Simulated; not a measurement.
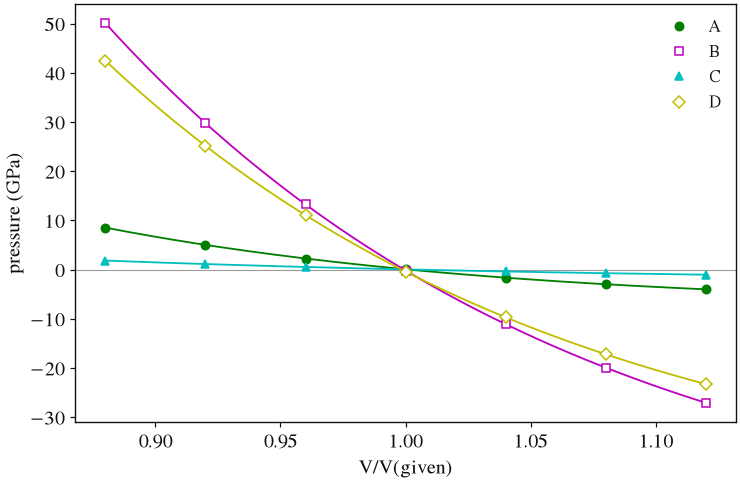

Plotted: pressure against V/V(given), with one curve for each element, for Ga, Mo, Sr and W (all in space group Im-3m (No. 229)). The labels are replaced by letters.

Computed with an electronic-structure code: plane-wave DFT, scalar-relativistic PAW made under PBE with cores redone for the functional, no dispersion; the given relaxed cell is scaled uniformly, energy at zero smearing counts from the unscaled cell, pressure at the given Fermi-Dirac smearing is positive in compression. Level: PBE, no spin polarisation.

```tsv
setting	value
wave cutoff	420 eV
smearing width	0.1 eV
```

> Which letter stands for which compound?

A: Ga; B: W; C: Sr; D: Mo.

Cost: 28 timed runs behind this (PBE equation of state) took 2.7 to 9.4 s of wall time each (median 4.9 s), on one thread (processor not recorded). The program was a development build.
